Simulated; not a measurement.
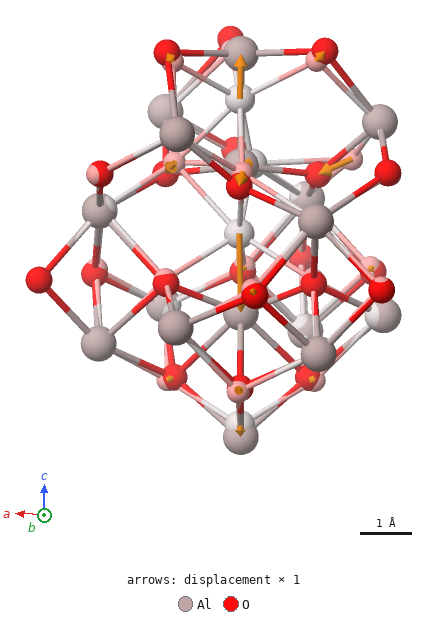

This is a relaxation of a defect cell of composition Al$_{49}$O$_{72}$ (cell charge +1). The starting structure is drawn faded, the final one solid; orange arrows show the displacements, at their true length.

Style: ball-and-stick. Shown: the atoms within 4.2 Å of the atom that moves most (axes of the cell of the calculation (origin shifted)), from a free direction.

These are results of an electronic-structure code, DFT, PBEsol, PAW, plane waves, not measurements. Settings: plane-wave cutoff 420 eV; k-point mesh 1 × 1 × 1; mesh shifted by (0.25, 0.25, 0.25); no spin polarisation; atoms relaxed in a fixed cell; force threshold 0.03 eV/Å; at most 80 steps.

Question: What happened in the run?

Answer: An Al atom moves most: 1.57 Å along −c. Largest moves by element: Al 1.57 Å, O 0.77 Å. The cell doesn't change. Some distances before and after: Al–Al 1.447 → 2.913 Å, Al–O 3.436 → 2.044 Å, Al–O 3.407 → 2.044 Å, Al–Al 3.808 → 2.465 Å. New near contacts form, among them: Al–O (3.41 → 2.04 Å), Al–O (3.42 → 2.04 Å), Al–O (3.44 → 2.04 Å). Near contacts open, among them: Al–O (1.97 → 3.19 Å), Al–O (1.98 → 3.19 Å). Among the angles between lasting bonds that change: Al–Al–O 135.3° → 93.8°, Al–O–Al 170.2° → 132.0°, Al–O–Al 75.0° → 112.7°. After 16 geometry steps the energy has fallen by 36.271 eV per cell of the calculation. The largest force component goes from 40 to 0.025 eV/Å.

Limits of the set-up: the cell is charged, on a uniform background, and energies carry no finite-size correction.

Run time: the run behind this (121 atoms in its input, 3 SCF iterations) took 18 s on one NVIDIA GB200 GPU, with 8 threads of Arm Neoverse V2. Command: `dft run in.yaml --threads 8 --pin off --max-ram 118750MiB --runs-dir r --events-out ev --progress --plain --backend cuda --devices 0, --max-vram 170GiB`. The host was shared, so the time is rough. The program was a development build.
